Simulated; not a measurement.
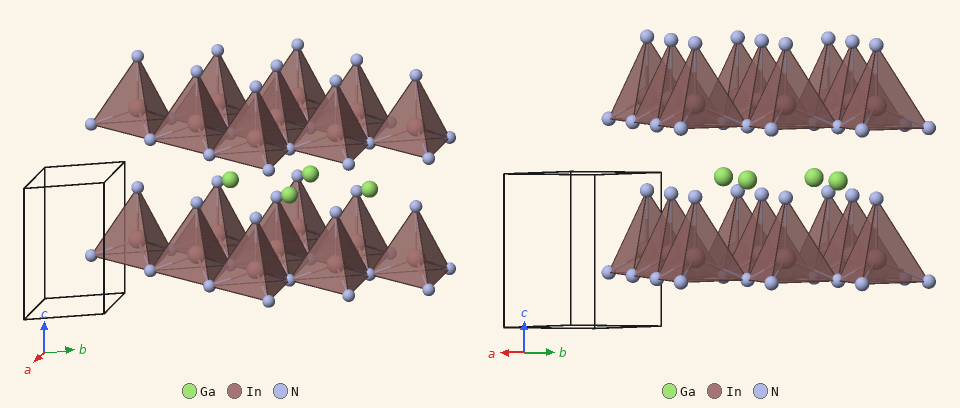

Polyhedra are drawn about In (bonds: In–N below 2.5 Å); other atoms are plain spheres. Two views of the same piece.

System InGaN2 (space group P3m1, No. 156); source of the atomic positions: the end point of a relaxation with the program, DFT, PBE, plane waves, PAW; the starting structure was generated, so it need not be a known form of this composition.

Sharing among the drawn polyhedra:

```json
{"site": "In", "polyhedron": "InN4 tetrahedron", "corner-sharing neighbours": "6", "edge-sharing": "0", "face-sharing": "0", "bond (Å)": "2.13–2.20"}
```

They form layers of corner-sharing tetrahedra parallel to (001). Their corner atoms also have Ga as close neighbours (those links are not drawn).

The PBE relaxation behind this (4 atoms in its input) took 56 s (wall time) on 2 threads of Intel Xeon Platinum 8375C (Ice Lake), with a peak memory of 0.48 GiB. The host was shared, so the time is rough. The program was a development build.
